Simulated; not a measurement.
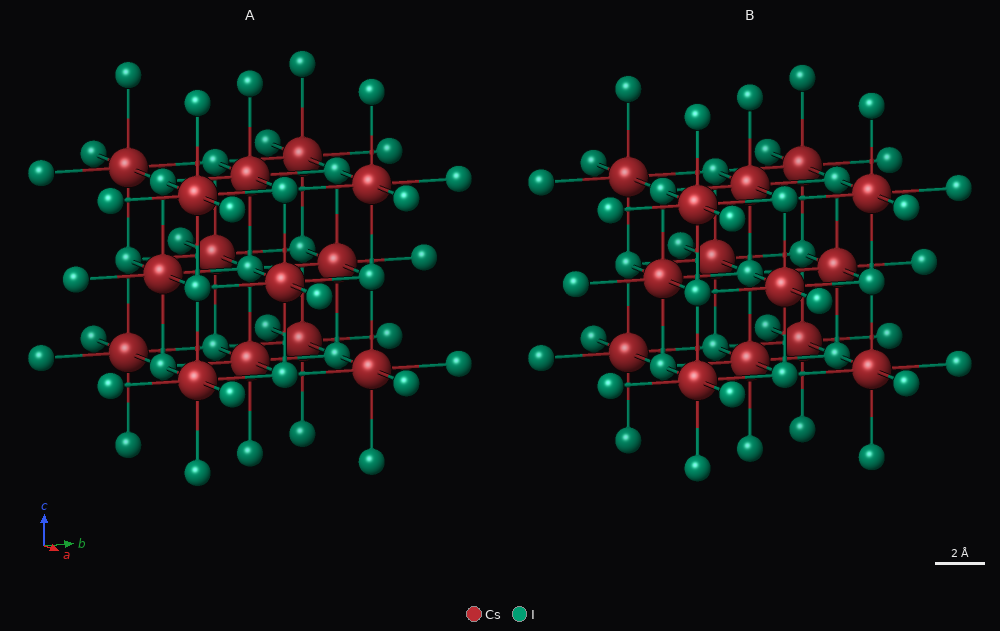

Two geometries of solid CsI (built on the rocksalt type) at its r2SCAN-relaxed geometry: one is the relaxed structure, the other was perturbed away from it. The picture is a ball-and-stick view of the conventional cell (4 times the calculation's cell), seen slightly off an axis. Lengths and directions refer to the drawn axes.

All numbers below come from an electronic-structure code, DFT, r2SCAN, plane waves, PAW. Settings: plane-wave cutoff 500 eV; k-point mesh 6 × 6 × 6; occupations fixed; no spin polarisation.

> Which one is perturbed?

Structure B is the perturbed one. The cell is strained by −5.0 % along c and none across it (volume −5.0 %). The atoms were relaxed with r2SCAN under that strain, and this is a single point on that geometry. Energy change: +14.4 meV per atom. Pressure: 0.0 GPa before, 0.7 GPa after. The principal stresses (compression positive) are 1.8 GPa along c and 0.1 GPa across it. All forces vanish by symmetry. Some distances before and after: Cs–I 3.893 → 3.699 to 3.893 Å. The space group (tolerance 0.01 Å) goes from Fm-3m (No. 225) to I4/mmm (No. 139).

Time and hardware: of two timed runs behind this (r2SCAN single point; inputs of 2 atoms), the shorter took 1.9 s of wall time and the longer 2.6 s, on 4 threads of Arm Neoverse V2. The hosts were shared, so the times are rough. The program was a development build.
